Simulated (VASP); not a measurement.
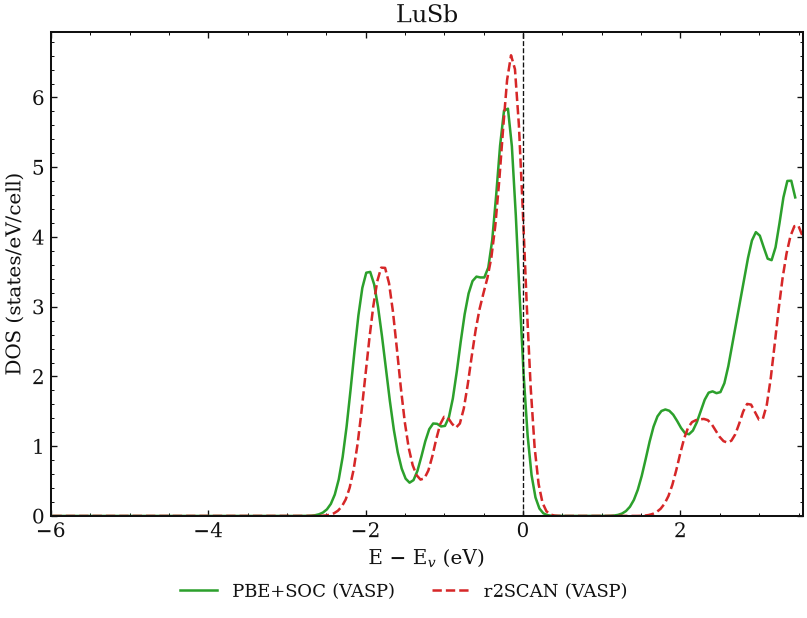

Total densities of states of LuSb, space group F-43m, 2 atoms in the cell, zincblende type, by two methods on the same cell. The curves are built from the levels of the k mesh with Gaussians 0.3 eV wide, which also blur the band edges. Each is counted from its own valence-band top.

### What changes from one method to the other?

PBE+SOC (VASP) gives a gap of 1.46 eV and r2SCAN (VASP) gives a gap of 1.85 eV.

Settings. PBE+SOC (VASP): DFT, PBE with spin-orbit coupling, plane waves, PAW, 6×6×6 k mesh, 520 eV cutoff, Gaussian smearing of 0.01 eV (VASP). r2SCAN (VASP): DFT, r2SCAN, plane waves, PAW, 6×6×6 k mesh, 520 eV cutoff, Gaussian smearing of 0.01 eV (VASP).

Cost: of two timed runs behind this (inputs of 2 atoms), the shorter took 74 s of wall time and the longer 3 min, on one MPI rank of Intel Xeon Platinum 8488C. Among them: r2SCAN single point, 74 s. The hosts were shared, so the times are rough.
